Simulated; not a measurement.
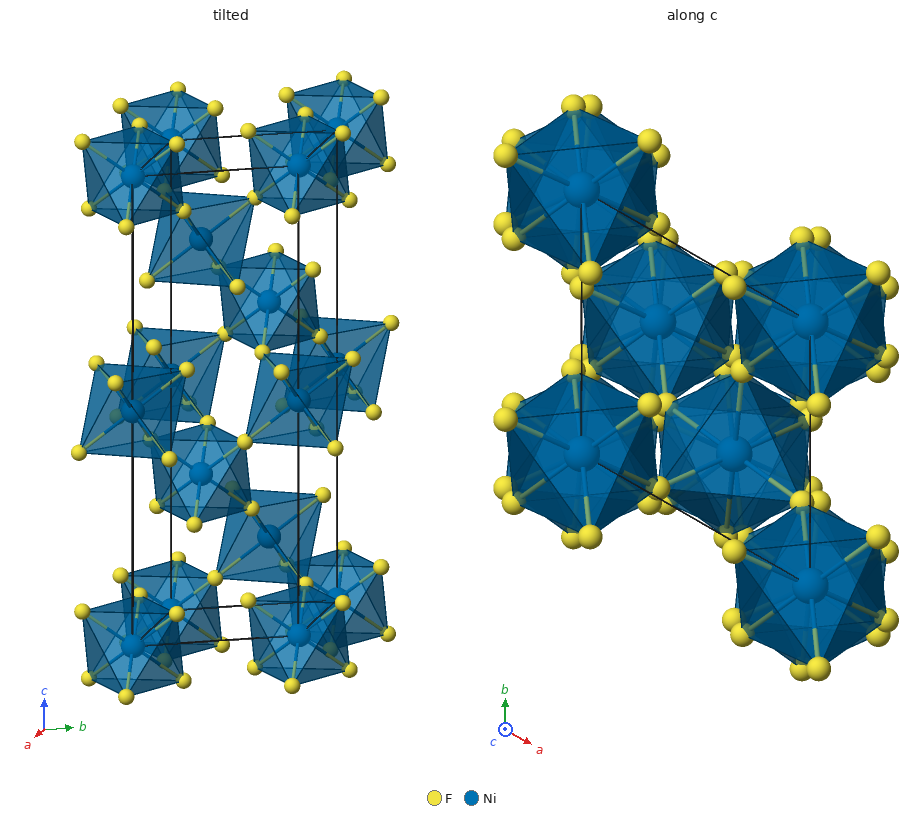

The crystal in a polyhedral representation, seen slightly off an axis and along the c axis. The lines enclose the conventional unit cell; boundary atoms appear with their images. Some atoms of the next cells are drawn as well. Cell: a = 5.06 Å, b = 5.06 Å, c = 14.00 Å, α = 90.00°, β = 90.00°, γ = 120.00°.

The geometry is that of a generated cell, made by putting these elements into a known structure type (the compound may or may not exist in this form), without relaxation. It went into a calculation with the program.

Q: Describe the arrangement of the atoms.

A: The compound is NiF₃. It is rhombohedral (trigonal R), space group R-3c (No. 167). Cell content 6 Ni, 18 F; Z = 6. The polyhedra are NiF6 octahedra; they share corners. The F atoms are each bonded to two Ni in a bent arrangement at about 2.0 Å. The neighbours of Ni are six F in an octahedral arrangement at about 2.0 Å. The bonds build a three-dimensional framework.

All computed values are from DFT, PAW plane waves, PBE+U, spin-orbit. Settings: a kinetic-energy cutoff of 420 eV, k-points about 0.38 Å⁻¹ apart, Fermi-Dirac smearing of 0.076 eV, U_eff = 1.77 eV on Ni d, spinor wavefunctions.

Q: Which atoms carry magnetic moments in this run, and how do they order?

A: The state reached is nearly ferromagnetic, with slightly tilted moments. Sizes: Ni 1.0 μB; net moment 2.0 μB in the run's cell of 8 atoms.

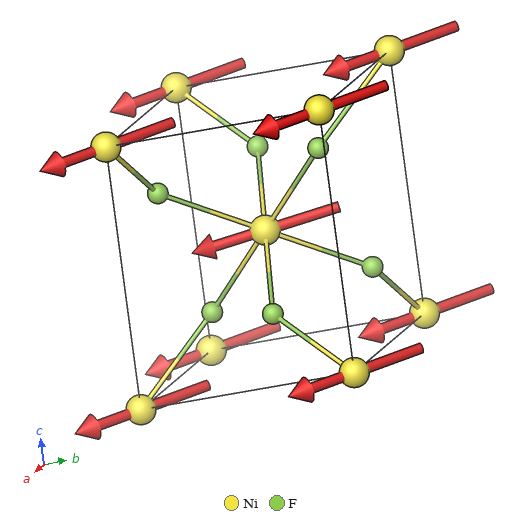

Site moments above 0.25 μB as arrows, small induced ones on non-metal atoms left out (red along the largest or up, blue against, purple across). The run's cell of 8 atoms is drawn, so axes and origin can differ from the first picture.

Q: How large a gap does the method give, if there is one?

A: No gap: in this calculation bands cross the Fermi level.

Q: Give the Bader charge of each element.

A: Ni +1.62 e; F -0.54 e.

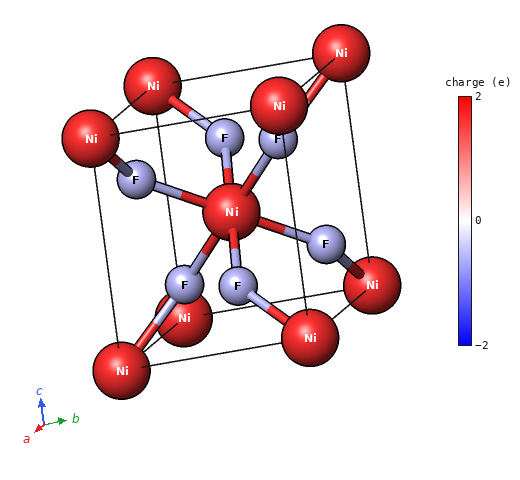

The atoms coloured by those charges. The run's cell of 8 atoms is drawn, so axes and origin can differ from the first picture.

Q: Does this geometry sit at a stationary point of the energy?

A: No. The largest force is 0.51 eV/Å, on F. The pressure is -11.5 GPa, so the cell would contract.

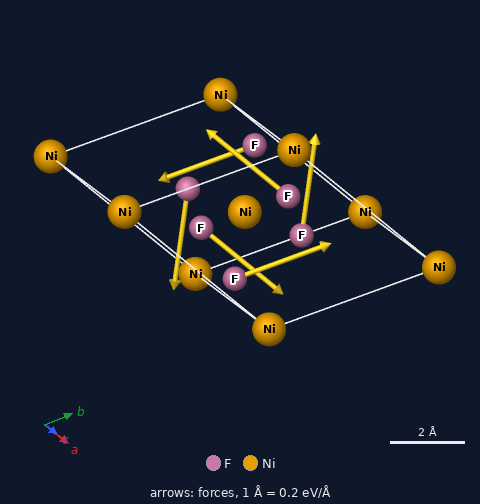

The forces as arrows. The run's cell of 8 atoms is drawn, so axes and origin can differ from the first picture.

The run behind this (8 atoms in its input) took 84 s on 4 threads (processor not recorded). The program was a development build.
